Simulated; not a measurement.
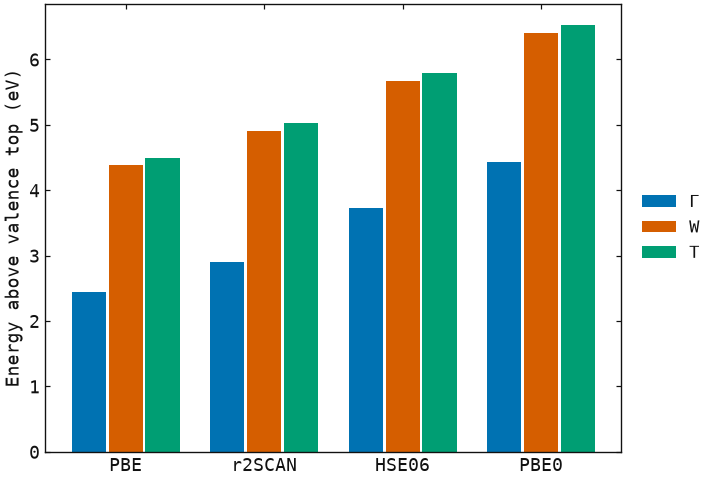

Lowest conduction level at each named k point, counted from the valence-band top at Γ, by several methods on one cell of AlGa3N4 (ordered alloy on wurtzite lattice), space group Cm, 8 atoms in the primitive cell, relaxed with r2SCAN; a = 6.03 Å, b = 6.03 Å, c = 5.48 Å, α = 116.99°, β = 116.99°, γ = 30.39°. All runs are without spin-orbit coupling and carry no moments. In reduced coordinates of the cell that was run, W is (−0.25, 0.25, 0.5) and T is (−0.5, 0, 0.5). The cell is at 6 GPa in PBE.

Does PBE0 shift these levels rigidly from PBE?

Answer. The shifts are +1.99 eV at Γ, +2.01 eV at W and +2.02 eV at T, and at points that aren't plotted +2.11 eV (S), +2.06 eV (R), +2.18 eV (Z) and +1.95 eV (X): over the named points that both runs hold, a spread of 0.23 eV on a mean of 2.05 eV, so one shift describes them only roughly.

How do the methods rank at Γ?

Answer. From low to high: PBE 2.44, r2SCAN 2.90, HSE06 3.73, PBE0 4.43 eV.

Do the methods agree on which of these conduction levels is lowest?

Answer. Yes: all put it at Γ.

```csv
method,program,Γ (eV),W (eV),T (eV)
PBE,unnamed code,2.44,4.39,4.50
r2SCAN,unnamed code,2.90,4.90,5.03
HSE06,unnamed code,3.73,5.67,5.79
PBE0,unnamed code,4.43,6.40,6.52
```

Settings. PBE: built-in PAW set, 8×8×6 k mesh, 420 eV cutoff, Fermi-Dirac smearing of 0.02 eV. r2SCAN: built-in PAW set, 8×8×6 k mesh, 500 eV cutoff, fixed occupations. HSE06: built-in PAW set, 6×6×4 k mesh, 420 eV cutoff, fixed occupations. PBE0: built-in PAW set, 6×6×4 k mesh, 420 eV cutoff, fixed occupations.

The cell was built by a generator and needn't be a form met in nature. r2SCAN, HSE06 and PBE0: the PAW data sets were made with another functional. LDA, GGA and most meta-GGA functionals understate gaps. HSE06 and PBE0: the k mesh is thin for exact exchange. In reduced coordinates of the cell that was run, S is (0, 0, 0.5), R is (0, 0.5, 0), Z is (0.5, 0.5, 0) and X is (−0.274, 0.274, 0).

Wall time of the runs with 8 atoms in the input: PBE band structure, 11 s; r2SCAN single point, 19 s; HSE06 single point, 3.2 min; PBE0 single point, 3.3 min. They ran on 4 threads of Arm Neoverse V2. Launch command: `dft run input.yaml --threads 4 --pin off --max-ram 6451MiB --backend cpu --events-out ev --progress --plain --runs-dir out`. Each time covers all that its run computed. The hosts were shared with other jobs. The program was a development build.
